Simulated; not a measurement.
Nudged elastic band of Ba16H (part 1 of 3)

The run: nudged elastic band of Ba16H (defect cell, 17 atoms in the cell). Method and program: DFT PBE-D3(BJ), scalar-relativistic, plane waves, PAW, no spin polarisation.

It belongs to a series of runs on one base structure; here: band between the two ends. Figures and captions count atoms from 1; the log counts them from 0 in places.

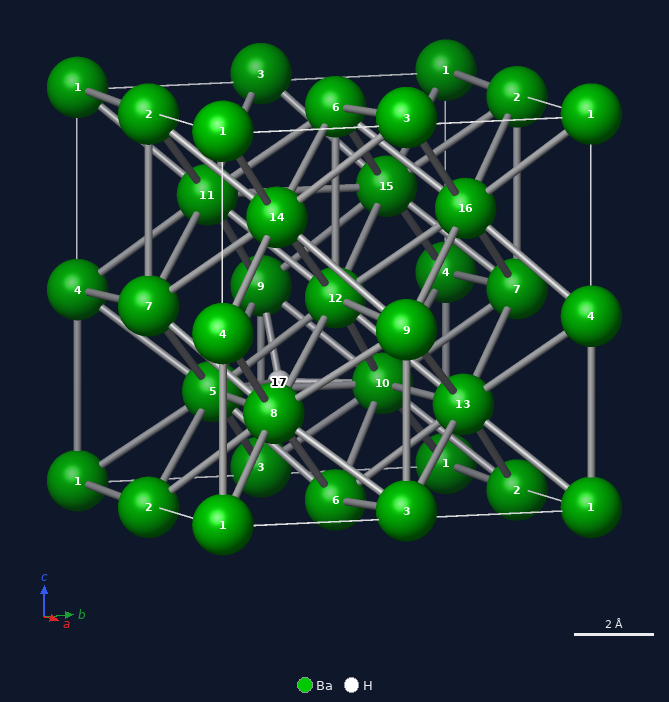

*The structure as given in the input (ball-and-stick view of the cell of the calculation, seen slightly off an axis; atoms are numbered from 1 in the order of the input). An atom can appear more than once, as a periodic image.*

Near neighbours in the periodic cell (some may lie outside the picture): Ba has 10 Ba at 4.31 to 4.91 Å; Ba has 10 Ba at 4.13 to 4.91 Å and 1 H at 2.63 Å; H has 4 Ba at 2.63 Å.

**Results in brief**

- outcome: converged
- barrier, forward: 0.126 eV
- barrier, backward: 0.126 eV
- electrons treated: 161
- hardware: 4 threads of Intel Xeon (Sapphire Rapids), 16 GiB of memory available, shared host
- wall time: 8 min (CPU time 28 min)
- peak memory: 5 GiB

**The input**
```yaml
crystal:
  lattice:
    - [10.04, 0.0, 0.0]
    - [0.0, 10.04, 0.0]
    - [0.0, 0.0, 10.04]
  atoms:
    - { symbol: Ba, position: [0.00411918, 0.00014014, 0.00650332] }
    - { symbol: Ba, position: [0.49314542, 0.0001392, -0.0066036] }
    - { symbol: Ba, position: [-0.00047132, 0.50014445, 0.01909737] }
    - { symbol: Ba, position: [0.00412339, 0.00014117, 0.4924668] }
    - { symbol: Ba, position: [0.2507446, 0.26970596, 0.24946098] }
    - { symbol: Ba, position: [0.51149382, 0.500139, -0.0077785] }
    - { symbol: Ba, position: [0.49315674, 0.00013933, 0.50557521] }
    - { symbol: Ba, position: [0.73864509, 0.2428985, 0.24948116] }
    - { symbol: Ba, position: [-0.00045518, 0.50014456, 0.47978268] }
    - { symbol: Ba, position: [0.25074816, 0.73059383, 0.24946098] }
    - { symbol: Ba, position: [0.24602916, 0.25713154, 0.7494737] }
    - { symbol: Ba, position: [0.51148629, 0.50013939, 0.50673757] }
    - { symbol: Ba, position: [0.73864299, 0.75738044, 0.24948161] }
    - { symbol: Ba, position: [0.75707794, 0.24414157, 0.74948036] }
    - { symbol: Ba, position: [0.2460305, 0.74314445, 0.74947473] }
    - { symbol: Ba, position: [0.75708069, 0.75613379, 0.74948031] }
    - { symbol: H, position: [0.12526356, 0.50015868, 0.24940673] }
basis:
  ecutwfc: 420.0
kpoints:
  mp_grid: { grid: [2, 2, 2] }
hamiltonian:
  xc: pbe
  dispersion: d3bj
scf:
  occupations: { method: fermi_dirac, width: 0.05 }
  lower_state_search: "off"
neb:
  images: 5
  f_tol: 0.05
  initial_path: linear
  max_iterations: 49
  spring: { min: 2.0, max: 10.0 }
  final_atoms:
    - { symbol: Ba, position: [0.00696454, -0.00019036, 0.00419641] }
    - { symbol: Ba, position: [0.49259435, -0.00019122, 0.00419991] }
    - { symbol: Ba, position: [0.01964977, 0.49980235, -0.00070925] }
    - { symbol: Ba, position: [-0.00663475, -0.0001854, 0.49292189] }
    - { symbol: Ba, position: [0.24976539, 0.26947021, 0.25092731] }
    - { symbol: Ba, position: [0.47986201, 0.49980221, -0.00070127] }
    - { symbol: Ba, position: [0.50620357, -0.00018555, 0.49293619] }
    - { symbol: Ba, position: [0.74977332, 0.25700739, 0.2458324] }
    - { symbol: Ba, position: [-0.00780992, 0.49981217, 0.51181937] }
    - { symbol: Ba, position: [0.24976518, 0.73012037, 0.25092171] }
    - { symbol: Ba, position: [0.24977749, 0.24220388, 0.7381977] }
    - { symbol: Ba, position: [0.5073704, 0.49981136, 0.51181403] }
    - { symbol: Ba, position: [0.7497727, 0.74262054, 0.24582922] }
    - { symbol: Ba, position: [0.74978031, 0.24353458, 0.75722381] }
    - { symbol: Ba, position: [0.24977663, 0.75742455, 0.73820224] }
    - { symbol: Ba, position: [0.74978017, 0.7561016, 0.75721332] }
    - { symbol: H, position: [0.24973175, 0.49977697, 0.12531264] }
  order_check: true
```

Command:
```bash
dft run input.yaml --threads 4 --pin off --max-ram 10240MiB --backend cpu --events-out ev --progress --plain --runs-dir out
```

**Output**
```
Warning: neb: disabling space-group detection — the band's intermediate images generally break the endpoint symmetry, so no spatial operation reduces the k-mesh or symmetrises the density, except that a semilocal band can use its path's symmetry ahead of convergence; time reversal is kept, so that k and −k are solved as one point where they differ and the mesh holds both, and exact exchange and, on two spinor components, a DFT+U term hold to it where the run has them: on two components no moment then forms, and a state that bears one, which a typed moment (crystal.atoms[].spin; refused beside efield: under a hybrid functional) reaches, can lie lower, under hf by electronvolts; crystal.symmetry.detect: false (a key that needs symmetry detection or time reversal refuses this as the deck is read) with time_reversal: false beside it drops time reversal too
Engine: dft, x86_64-unknown-linux-gnu
Pseudopotentials: kind: paw
Pseudopotential: Ba, paw, valence charge 10, recommended cutoff 420 eV (normal), Ba.paw
Pseudopotential: H, paw, valence charge 1, recommended cutoff 420 eV (normal), H.paw
Functional definition: PBE
  parameter kappa = 0.804
  parameter beta = 0.06672455060314922
  exchange = pbe_x(kappa = kappa, mu = beta*pi^2/3)
  correlation = pbe_c(beta = beta)
parallel-image band execution: 2 concurrent image workers
NEB image 0
Crystal: 17 atoms, lattice volume = 1012.048 Å³
Basis set: ecut = 420 eV, 19837 PW (Γ), exchange–correlation on 144×144×144 points (8 copies of the dense FFT grid, shifted against one another)
Bands: 98, of which v1, the nominal top of the filled ones, is band 81 counted from 1 (80 counted from 0)
Symmetry: 1 space group operations
k-points: 8
Non-local potential: Ba, projectors of the file, l = 0: 3, l = 1: 2, l = 2: 2, l = 3: 2
Non-local potential: H, projectors of the file, l = 0: 2, l = 1: 1
PAW form: soft (Blöchl's): semilocal exchange-correlation on the pseudo side does not see the compensation charge
PAW one-centre angular grid: Ba, 194 points (default); XC on 64 Gauss nodes
PAW one-centre angular grid: H, 110 points (default); XC on 64 Gauss nodes
Initial density: superposition of atomic densities (neutral atoms: chi_scale 0, normalization atom), corrected by the library's trained network
Initial wavefunctions: pseudopotential atomic-orbital guess
Functional: x = pbe(κ = 0.804, μ = 0.2195149727645171), c = pbe(β = 0.06672455060314922)
SCF iter   1: F=—  HF=-95212.498404 eV  |F-HF|=—  |Δ(HF+E_count)|=         —  Δρ=1.57e-3  dr2=7.92e-2  ethr=1.77e-3  ⟨swp⟩=17.6  Hψ=5303  notcnv=0
preconditioner: auto → Kerker (q_TF=auto, 2.008 Å⁻¹)  [metal: Δε(μ)=0.095 eV  Ē_g=1.503 eV  σ=0.050 eV  W_gap=0.42  n_scr=146 (ndim 8)  ℏωp=6.7 eV  f_vac=0.000  D(μ)=12.07/eV (n_scr^D=56)]
SCF iter   2: F=—  HF=-95212.498559 eV  |F-HF|=—  |Δ(HF+E_count)|=   1.55e-4  Δρ=1.02e-3  dr2=3.43e-2  ethr=4.92e-5  ⟨swp⟩=2.9  Hψ=1225  notcnv=0
SCF iter   3: F=—  HF=-95212.496201 eV  |F-HF|=—  |Δ(HF+E_count)|=   2.36e-3  Δρ=1.72e-4  dr2=5.85e-4  ethr=2.13e-5  ⟨swp⟩=2.0  Hψ=939  notcnv=0
SCF iter   4: F=—  HF=-95212.496372 eV  |F-HF|=—  |Δ(HF+E_count)|=   1.71e-4  Δρ=4.86e-5  dr2=5.73e-5  ethr=3.63e-7  ⟨swp⟩=2.9  Hψ=1550  notcnv=0
SCF iter   5: F=—  HF=-95212.496734 eV  |F-HF|=—  |Δ(HF+E_count)|=   3.62e-4  Δρ=1.37e-5  dr2=5.52e-6  ethr=3.56e-8  ⟨swp⟩=2.0  Hψ=962  notcnv=0
SCF iter   6: F=—  HF=-95212.496734 eV  |F-HF|=—  |Δ(HF+E_count)|=   1.03e-7  Δρ=3.56e-6  dr2=2.99e-7  ethr=3.43e-9  ⟨swp⟩=2.5  Hψ=1360  notcnv=0
SCF iter   7: F=-95212.496734 eV  HF=-95212.496734 eV  |F-HF|=1.86e-9  |Δ(HF+E_count)|=   5.92e-8  Δρ=9.43e-7  dr2=1.93e-8  ethr=6.21e-11  ⟨swp⟩=5.4  Hψ=2941  notcnv=0
SCF 1 converged in 7 iterations: F = -95212.496734 eV  dr2 = 1.93e-8
  greatest PAW one-centre occupation: 0.959 electrons in one spin orbital (limit 2), on the Ba atom at site 5 (counted from 0), in its partial waves of l = 0
NSCF: frozen V_eff on 8 k-points
NEB image 6
SCF iter   1: F=—  HF=-95212.498305 eV  |F-HF|=—  |Δ(HF+E_count)|=         —  Δρ=1.57e-3  dr2=7.99e-2  ethr=1.77e-3  ⟨swp⟩=16.8  Hψ=5195  notcnv=0
preconditioner: auto → Kerker (q_TF=auto, 2.008 Å⁻¹)  [metal: Δε(μ)=0.093 eV  Ē_g=1.503 eV  σ=0.050 eV  W_gap=0.41  n_scr=146 (ndim 8)  ℏωp=6.7 eV  f_vac=0.000  D(μ)=12.03/eV (n_scr^D=56)]
SCF iter   2: F=—  HF=-95212.498391 eV  |F-HF|=—  |Δ(HF+E_count)|=   8.59e-5  Δρ=1.02e-3  dr2=3.46e-2  ethr=4.97e-5  ⟨swp⟩=2.5  Hψ=1104  notcnv=0
SCF iter   3: F=—  HF=-95212.496113 eV  |F-HF|=—  |Δ(HF+E_count)|=   2.28e-3  Δρ=1.75e-4  dr2=5.93e-4  ethr=2.15e-5  ⟨swp⟩=2.0  Hψ=939  notcnv=0
SCF iter   4: F=—  HF=-95212.496301 eV  |F-HF|=—  |Δ(HF+E_count)|=   1.88e-4  Δρ=4.79e-5  dr2=5.71e-5  ethr=3.69e-7  ⟨swp⟩=3.5  Hψ=1544  notcnv=0
SCF iter   5: F=—  HF=-95212.496659 eV  |F-HF|=—  |Δ(HF+E_count)|=   3.58e-4  Δρ=1.42e-5  dr2=5.92e-6  ethr=3.55e-8  ⟨swp⟩=2.4  Hψ=981  notcnv=0
SCF iter   6: F=—  HF=-95212.496659 eV  |F-HF|=—  |Δ(HF+E_count)|=   1.21e-7  Δρ=3.59e-6  dr2=3.02e-7  ethr=3.68e-9  ⟨swp⟩=2.4  Hψ=1193  notcnv=0
SCF iter   7: F=-95212.496659 eV  HF=-95212.496659 eV  |F-HF|=1.51e-9  |Δ(HF+E_count)|=   6.36e-8  Δρ=9.69e-7  dr2=2.01e-8  ethr=6.21e-11  ⟨swp⟩=5.8  Hψ=2983  notcnv=0
SCF 2 converged in 7 iterations: F = -95212.496659 eV  dr2 = 2.01e-8
  greatest PAW one-centre occupation: 0.959 electrons in one spin orbital (limit 2), on the Ba atom at site 8 (counted from 0), in its partial waves of l = 0
NSCF: frozen V_eff on 8 k-points
NEB end point (image 0): max|allowed force component| = 3.243e-3 eV/Å (the criterion of neb.relax_end_points is 1.000e-2)
NEB end point (image 6): max|allowed force component| = 3.881e-3 eV/Å (the criterion of neb.relax_end_points is 1.000e-2)
NEB image 1
SCF iter   1: F=—  HF=-95212.439880 eV  |F-HF|=—  |Δ(HF+E_count)|=         —  Δρ=1.57e-3  dr2=7.40e-2  ethr=1.77e-3  ⟨swp⟩=17.8  Hψ=5159  notcnv=0
preconditioner: auto → Kerker (q_TF=auto, 2.008 Å⁻¹)  [metal: Δε(μ)=0.048 eV  Ē_g=1.500 eV  σ=0.050 eV  W_gap=0.23  n_scr=146 (ndim 8)  ℏωp=6.7 eV  f_vac=0.000  D(μ)=12.52/eV (n_scr^D=56)]
SCF iter   2: F=—  HF=-95212.441443 eV  |F-HF|=—  |Δ(HF+E_count)|=   1.56e-3  Δρ=1.00e-3  dr2=3.24e-2  ethr=4.60e-5  ⟨swp⟩=2.9  Hψ=1257  notcnv=0
SCF iter   3: F=—  HF=-95212.438985 eV  |F-HF|=—  |Δ(HF+E_count)|=   2.46e-3  Δρ=1.80e-4  dr2=5.86e-4  ethr=2.01e-5  ⟨swp⟩=2.0  Hψ=917  notcnv=0
SCF iter   4: F=—  HF=-95212.439177 eV  |F-HF|=—  |Δ(HF+E_count)|=   1.92e-4  Δρ=4.84e-5  dr2=6.38e-5  ethr=3.64e-7  ⟨swp⟩=2.9  Hψ=1558  notcnv=0
SCF iter   5: F=—  HF=-95212.439533 eV  |F-HF|=—  |Δ(HF+E_count)|=   3.57e-4  Δρ=1.39e-5  dr2=5.66e-6  ethr=3.96e-8  ⟨swp⟩=2.0  Hψ=959  notcnv=0
SCF iter   6: F=—  HF=-95212.439534 eV  |F-HF|=—  |Δ(HF+E_count)|=   1.84e-7  Δρ=3.58e-6  dr2=2.74e-7  ethr=3.52e-9  ⟨swp⟩=2.5  Hψ=1499  notcnv=0
SCF iter   7: F=-95212.439534 eV  HF=-95212.439534 eV  |F-HF|=2.62e-9  |Δ(HF+E_count)|=   6.17e-8  Δρ=1.02e-6  dr2=2.22e-8  ethr=6.21e-11  ⟨swp⟩=5.2  Hψ=2934  notcnv=0
[...]
NEB image 2
preconditioner: auto → Resta (q_TF=auto, 2.008 Å⁻¹)  ε∞=21.0  [insulator: Δε(μ)=0.169 eV  Ē_g=1.501 eV  σ=0.050 eV  W_gap=0.52  n_scr=146 (ndim 8)  ℏωp=6.7 eV  f_vac=0.000  D(μ)=12.87/eV (n_scr^D=56)  ε∞_Penn≈21.0]
NEB image 3
preconditioner: auto → Resta (q_TF=auto, 2.008 Å⁻¹)  ε∞=21.0  [insulator: Δε(μ)=0.216 eV  Ē_g=1.500 eV  σ=0.050 eV  W_gap=0.58  n_scr=146 (ndim 8)  ℏωp=6.7 eV  f_vac=0.000  D(μ)=12.95/eV (n_scr^D=56)  ε∞_Penn≈21.0]
NEB image 4
preconditioner: auto → Resta (q_TF=auto, 2.008 Å⁻¹)  ε∞=21.0  [insulator: Δε(μ)=0.169 eV  Ē_g=1.501 eV  σ=0.050 eV  W_gap=0.52  n_scr=146 (ndim 8)  ℏωp=6.7 eV  f_vac=0.000  D(μ)=12.85/eV (n_scr^D=56)  ε∞_Penn≈21.0]
NEB image 5
preconditioner: auto → Kerker (q_TF=auto, 2.008 Å⁻¹)  [metal: Δε(μ)=0.047 eV  Ē_g=1.500 eV  σ=0.050 eV  W_gap=0.23  n_scr=146 (ndim 8)  ℏωp=6.7 eV  f_vac=0.000  D(μ)=12.50/eV (n_scr^D=56)]
NEB iter   1: max|band force component| = 7.806e-1 eV/Å  barrier→ = 0.1782 eV  barrier← = 0.1781 eV  Δτ_max = 0.0921 Å  (49 SCF iters)
NEB image 1
Initial density: handed on by an earlier stage of this run
Initial wavefunctions: those handed on with the density
preconditioner: auto → Kerker (q_TF=auto, 2.008 Å⁻¹)  [metal: Δε(μ)=0.042 eV  Ē_g=1.500 eV  σ=0.050 eV  W_gap=0.21  n_scr=146 (ndim 8)  ℏωp=6.7 eV  f_vac=0.000  D(μ)=12.80/eV (n_scr^D=56)]
NEB image 2
preconditioner: auto → Resta (q_TF=auto, 2.008 Å⁻¹)  ε∞=21.0  [insulator: Δε(μ)=0.164 eV  Ē_g=1.499 eV  σ=0.050 eV  W_gap=0.53  n_scr=146 (ndim 8)  ℏωp=6.7 eV  f_vac=0.000  D(μ)=13.08/eV (n_scr^D=56)  ε∞_Penn≈21.0]
NEB image 3
preconditioner: auto → Resta (q_TF=auto, 2.008 Å⁻¹)  ε∞=21.1  [insulator: Δε(μ)=0.205 eV  Ē_g=1.497 eV  σ=0.050 eV  W_gap=0.60  n_scr=146 (ndim 8)  ℏωp=6.7 eV  f_vac=0.000  D(μ)=13.09/eV (n_scr^D=56)  ε∞_Penn≈21.1]
  greatest PAW one-centre occupation: 0.959 electrons in one spin orbital (limit 2), on the Ba atom at site 11 (counted from 0), in its partial waves of l = 0
NEB image 4
preconditioner: auto → Resta (q_TF=auto, 2.008 Å⁻¹)  ε∞=21.0  [insulator: Δε(μ)=0.165 eV  Ē_g=1.499 eV  σ=0.050 eV  W_gap=0.53  n_scr=146 (ndim 8)  ℏωp=6.7 eV  f_vac=0.000  D(μ)=13.07/eV (n_scr^D=56)  ε∞_Penn≈21.0]
NEB image 5
preconditioner: auto → Kerker (q_TF=auto, 2.008 Å⁻¹)  [metal: Δε(μ)=0.041 eV  Ē_g=1.500 eV  σ=0.050 eV  W_gap=0.20  n_scr=146 (ndim 8)  ℏωp=6.7 eV  f_vac=0.000  D(μ)=12.77/eV (n_scr^D=56)]
NEB iter   2: max|band force component| = 1.229e-1 eV/Å  barrier→ = 0.1573 eV  barrier← = 0.1572 eV  CI = image 3  Δτ_max = 0.1351 Å  (30 SCF iters)
[... from here on the SCF iterations and repeated set-up lines of each step are left out, up to the last step ...]
NEB image 1
NEB image 2
NEB image 3
NEB image 4
NEB image 5
NEB iter   3: max|band force component| = 7.725e-2 eV/Å  barrier→ = 0.1353 eV  barrier← = 0.1353 eV  CI = image 3  Δτ_max = 0.1421 Å  (31 SCF iters)
NEB image 1
NEB image 2
NEB image 3
NEB image 4
NEB image 5
NEB iter   4: max|band force component| = 2.892e-1 eV/Å  barrier→ = 0.1267 eV  barrier← = 0.1266 eV  CI = image 3  Δτ_max = 0.0453 Å  (34 SCF iters)
NEB image 1
preconditioner: auto → Kerker (q_TF=auto, 2.008 Å⁻¹)  [metal: Δε(μ)=0.022 eV  Ē_g=1.505 eV  σ=0.050 eV  W_gap=0.11  n_scr=146 (ndim 8)  ℏωp=6.7 eV  f_vac=0.000  D(μ)=13.11/eV (n_scr^D=56)]
NEB image 2
preconditioner: auto → Resta (q_TF=auto, 2.008 Å⁻¹)  ε∞=20.7  [insulator: Δε(μ)=0.180 eV  Ē_g=1.510 eV  σ=0.050 eV  W_gap=0.59  n_scr=146 (ndim 8)  ℏωp=6.7 eV  f_vac=0.000  D(μ)=13.45/eV (n_scr^D=80)  ε∞_Penn≈20.7]
```
